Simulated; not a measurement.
Sr₂ZrO₄

The calculation's input:

```
crystal:
  lattice:
    - [5.77812112, 0.0, 0.0]
    - [0.0, 5.77812112, 0.0]
    - [0.0, 0.0, 3.35369289]
  atoms:
    - { symbol: Sr, position: [0.5, 0.0, 0.5] }
    - { symbol: Sr, position: [0.0, 0.5, 0.5] }
    - { symbol: Zr, position: [0.0, 0.0, 0.0] }
    - { symbol: O, position: [0.23222437, 0.76777563, 0.0] }
    - { symbol: O, position: [0.23222437, 0.23222437, 0.0] }
    - { symbol: O, position: [0.76777563, 0.76777563, 0.0] }
    - { symbol: O, position: [0.76777563, 0.23222437, 0.0] }
kpoints:
  mp_grid: { grid: [4, 4, 6] }
hamiltonian:
  xc: pbesol
scf:
  occupations: { method: fermi_dirac, width: 0.03 }
relax:
  f_tol: 0.01
  cell: {}
  max_steps: 120
output:
  write_density: true
  write_potential: true
  elf: true
  volumetric_format: npy
```

Launched as:

```sh
dft run input.yaml --threads 4 --pin off --max-ram 4608MiB --backend cpu --events-out ev --progress --plain --runs-dir out
```

Below, planes, directions and counts refer to the conventional cell (a = 6.06 Å, b = 6.06 Å, c = 3.30 Å, α = 90.00°, β = 90.00°, γ = 90.00°).

The fields are those of the run's last geometry, not of the input's.

Space group P4/mmm; a cell that goes back to a database of computed crystals (as listed there, or changed since), not necessarily the ambient phase; started from the K2PdCl4-123 prototype, which need not be the ambient phase.

Level of theory: DFT, PBEsol, plane waves, PAW.

Core electrons are frozen (PAW), and the valence fields are smoothed inside the atomic spheres.

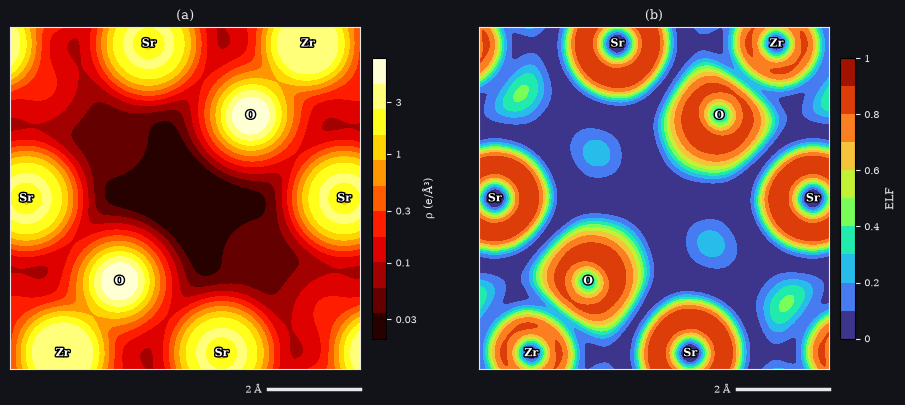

Figure 1. (a) valence electron density; (b) ELF on the (111) plane of the conventional cell.

Q: What does the map show?

A:
- Atoms in the plane: Sr, Zr and O.
- Zr–O (1.99 Å): ρ at the midpoint is about 0.9 e/Å³; the ELF peaks at about 0.80 in the valence shell of O, 0.6 Å from its nucleus, and drops to about 0.25 between the two atoms: no shared electron pair shows on this line.
- Sr–O (2.71 Å): the density is about 0.17 e/Å³ at the midpoint; the ELF is about 0.05 at the midpoint; an ionic contact with no shared pair.
- Between the atoms the lowest density in this plane is 0.006 e/Å³.
- The features right at Sr and Zr lie inside the PAW spheres, where the map follows smoothed inner orbitals and isn't to be read closely.

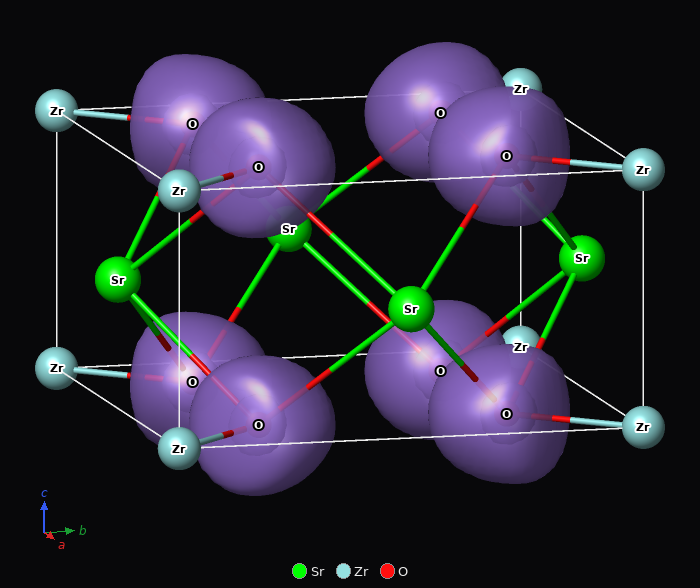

Figure 2. Isosurface of the ELF at 0.7 (purple), seen slightly off an axis. Core shells and regions of very low density are left out. Sticks mark near contacts.

Q: Identify the bonds, lone pairs and shells in this picture.

A: At this value the surface marks out four regions wrapped around O (the valence shell of each), counted in one cell of 7 atoms. Regions shared between cells count once.

Cost: the PBEsol relaxation behind this (7 atoms in its input) took 19 s of wall time on 4 threads of Arm Neoverse V1, with a peak memory of 0.5 GiB. The host was shared with other jobs. The program was a development build.
